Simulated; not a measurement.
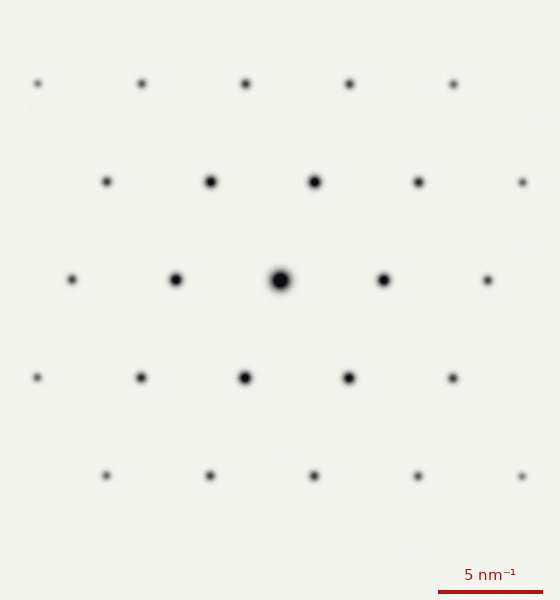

The pattern is a kinematic simulation for 300 kV electrons (no multiple scattering; isotropic B = 0.5 Å²).

**Read the repeat vectors of the pattern off the scale bar.**

The spots form a centred rectangular net with both shortest vectors at d = 2.00 Å, 70.5° apart.

**What is the point symmetry of the pattern, intensities included?**

2mm. A zero-layer kinematic pattern is always centrosymmetric (Friedel's law).

**Which crystal and zone produced it?**

This cannot be fixed from one zone alone; the pattern is [110] of Ni, space group Fm-3m (No. 225), a = 3.46 Å. The net vectors are -1 1 -1 and -1 1 1. Structure: coordinates from a relaxation with DFT PBEsol, scalar-relativistic, plane waves, PAW; the starting structure was generated, so it need not be a known form of this composition.

Run time: the PBEsol cell relaxation behind this took 13 s of wall time on one thread (processor not recorded). The program was a development build.
